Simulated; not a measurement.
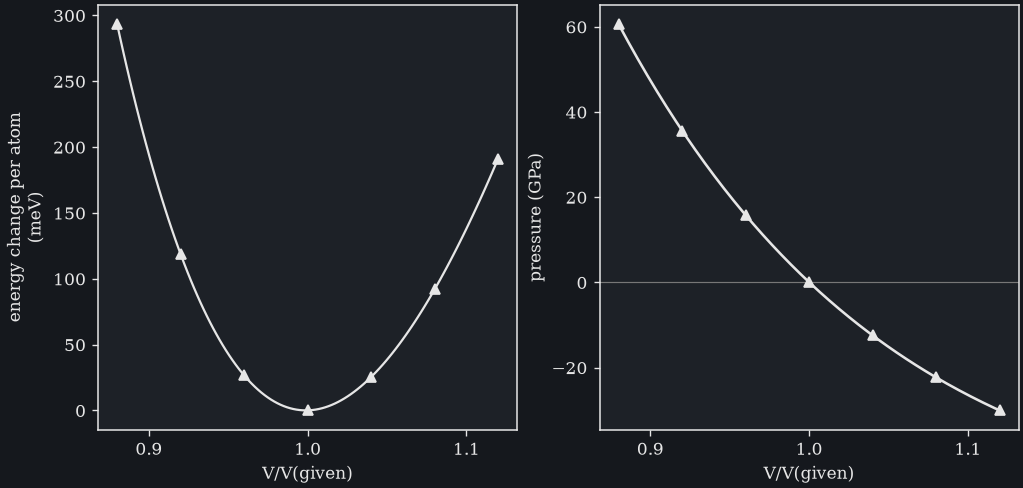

The figure shows the energy change per atom and pressure against V/V(given) for Os, space group Im-3m (No. 229).

Starting cell:
```cif
data_structure
_symmetry_space_group_name_H-M 'P 1'
_symmetry_Int_Tables_number 1
_cell_length_a 2.6783
_cell_length_b 2.6783
_cell_length_c 2.6783
_cell_angle_alpha 109.471
_cell_angle_beta 109.471
_cell_angle_gamma 109.471
_cell_volume 14.79
loop_
_atom_site_label
_atom_site_type_symbol
_atom_site_fract_x
_atom_site_fract_y
_atom_site_fract_z
_atom_site_occupancy
Os1 Os 0.00000 0.00000 0.00000 1
```

Calculation: plane-wave DFT, scalar-relativistic PAW made under PBE with cores redone for the functional, no dispersion; the given relaxed cell is scaled uniformly, energy at zero smearing counts from the unscaled cell, pressure at the given Fermi-Dirac smearing is positive in compression. Level: PBE, no spin polarisation.

```csv
setting,value
wave cutoff,420 eV
smearing width,0.1 eV
k mesh,16×16×16
```

V(given) is 14.79 Å³/atom.

> Give the fitted equation-of-state parameters.

A third-order Birch–Murnaghan fit gives V0 = 14.77 Å³/atom, B0 = 352 GPa and B′ = 4.8.

> How does the pressure vary with V/V(given)?

It falls from 60.63 GPa at V/V(given) 0.88 to −30.07 GPa at 1.12, and changes sign near 1.00.

Time and hardware: 7 timed runs behind this (PBE equation of state) took 1.7 to 3.6 s of wall time each (median 2.6 s), on one thread of Intel Xeon Platinum 8259CL (Skylake/Cascade Lake). Launch command: `dft run input.yaml --threads 1 --pin off --max-ram 3584MiB --backend cpu --events-out ev --progress --plain --runs-dir out`. The hosts were shared with other jobs. The program was a development build.
